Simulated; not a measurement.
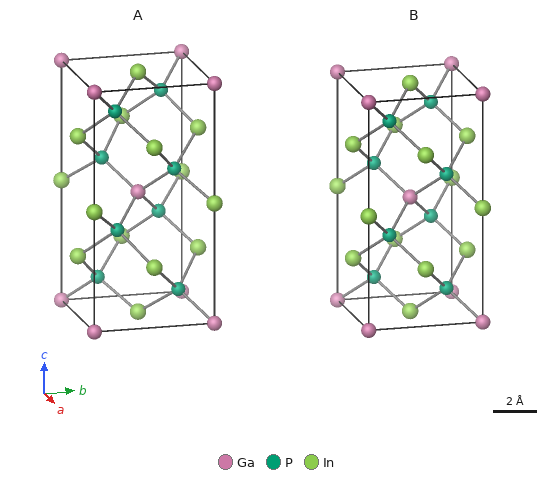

Two geometries of solid In₃GaP₄ (a generated structure, set up in I-42m), drawn at one scale. One is the start of a relaxation, the other its converged end. The picture is a ball-and-stick view of the conventional cell (2 times the calculation's cell), seen slightly off an axis. Lengths and directions refer to the drawn axes.

The calculation used an electronic-structure code, DFT, PBE, plane waves, PAW. (plane-wave cutoff 420 eV; k-point mesh 6 × 6 × 6; occupations fermi dirac; smearing width 0.02 eV; no spin polarisation; cell and atoms relaxed; force threshold 0.005 eV/Å)

Which geometry has the lower energy?

Answer. Structure A is the relaxed one. The largest moves relative to the cell, 0.13 Å, are those of P atoms. Ga and In stay in place. Cell: a = b 5.551 → 5.845 Å (+5.3 %), c 11.103 → 11.672 Å (+5.1 %). Volume +16.6 %. Among the contacts that change: In–P 2.404 → 2.586 Å. Among the angles between lasting bonds that change: P–In–P 109.5° → 114.6°, In–P–In 109.5° → 106.5°, Ga–P–In 109.5° → 112.3°. The space group stays I-42m (No. 121). Over 3 accepted moves (4 points after the start) the energy falls by 1.521 eV per cell of the calculation. Largest force component: 0.99 eV/Å at the start, 0.00019 eV/Å at the end. The pressure goes from 14.98 to 0.04 GPa. At 1 point the geometry stayed and the basis and grid were re-selected for the new cell (energy shift of 10.0 meV per cell of the calculation at most each time).

Run time: the PBE relaxation behind this (8 atoms in its input) needed 29 s of wall time on 4 threads of Arm Neoverse V1, with a peak memory of 0.64 GiB. Command: `dft run input.yaml --threads 4 --pin off --max-ram 6451MiB --backend cpu --events-out ev --progress --plain --runs-dir out`. The host was shared, so the time is rough. The program was a development build.
